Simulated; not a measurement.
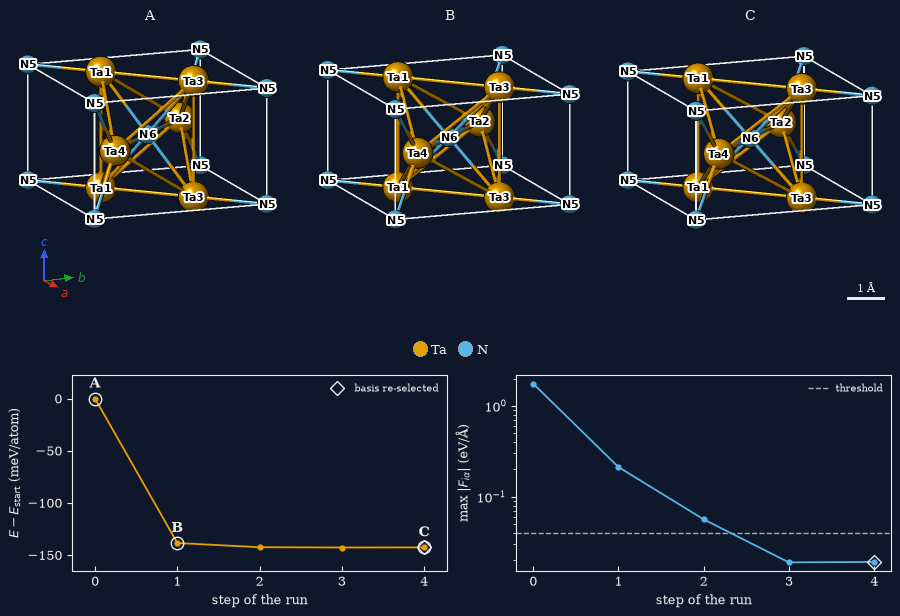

Frames of a relaxation of a crystal of Ta₂N (built on the rutile_136 type) (coarse preliminary run), marked on the history of the run. A ball-and-stick model of the cell of the calculation, seen slightly off an axis.

Case: anti-rutile type (P4_2/mnm, No. 136).

These are results of DFT r2SCAN, scalar-relativistic, plane waves, PAW, not measurements.

Input file:
```yaml
crystal:
  lattice:
    - [5.042122151, 0.0, 0.0]
    - [0.0, 5.042122151, 0.0]
    - [0.0, 0.0, 3.2476359262]
  atoms:
    - { symbol: Ta, position: [0.306, 0.306, 0.0] }
    - { symbol: Ta, position: [0.194, 0.806, 0.5] }
    - { symbol: Ta, position: [0.694, 0.694, 0.0] }
    - { symbol: Ta, position: [0.806, 0.194, 0.5] }
    - { symbol: "N", position: [0.0, 0.0, 0.0] }
    - { symbol: "N", position: [0.5, 0.5, 0.5] }
basis:
  ecutwfc: 500
kpoints:
  mp_grid: { grid: [4, 4, 6] }
hamiltonian:
  xc: r2scan
scf:
  occupations: { method: gaussian, width: 0.1 }
  lower_state_search: "off"
output:
  forces: true
  stress: true
  eigenvalues: true
relax:
  adjacent_minimum: "off"
  f_tol: 0.04
  max_steps: 70
  cell: { stress_tol: 0.4 }
```

Launched with:
```bash
dft run input.yaml --threads 1 --pin off --max-ram 2560MiB --backend cpu --events-out ev --progress --plain --runs-dir out
```

Question: Describe the path.

Answer: The largest moves relative to the cell, 0.13 Å, are those of Ta1, Ta2, Ta3 and Ta4. Ta2 goes along [1 −1 0]. N stays in place. The volume changes by −1.9 %, with a = b 5.042 → 5.154 Å (+2.2 %), c 3.248 → 3.051 Å (−6.1 %). Some distances before and after: Ta1–Ta3 2.767 → 3.093 Å, Ta1–Ta1 3.248 → 3.051 Å, Ta1–N5 2.182 → 2.098 Å, Ta1–N6 2.133 → 2.172 Å. Among the angles between lasting bonds that change: Ta1–N6–Ta1 99.1° → 89.2°, Ta1–N6–Ta3 80.9° → 90.8°. The space group stays P4_2/mnm (No. 136). After 3 accepted moves (4 points after the start) the energy has fallen by 143 meV per atom. The largest force component goes from 1.8 to 0.019 eV/Å. Pressure: −2.42 GPa at the start and 0.20 GPa at the end. At 1 point the geometry stayed and the basis and grid were re-selected for the new cell (energy shift of 0.1 meV per atom at most each time). Cost: 24 s on 1 thread of Intel(R) Xeon(R) 6975P-C (Granite Rapids) (shared host), peak memory 0.61 GiB. Energy changes below include the shifts from bases selected anew. From step 0 to 1: Ta atoms move most (0.11 Å), volume −2.5 %, energy −138 meV per atom. From step 1 to 4: Ta atoms move most (0.02 Å), volume +0.7 %, energy −4.2 meV per atom.

```tsv
step	E − E(0), meV/atom	largest force component, eV/Å	pressure, GPa	volume, Å³/atom	note
0	0.00	1.7566	-2.42	13.761	
1	-138.41	0.2126	2.07	13.412	
2	-142.40	0.0564	-0.89	13.556	
3	-142.69	0.0190	0.19	13.504	
4	-142.58	0.0192	0.20	13.504	same geometry, new basis
```
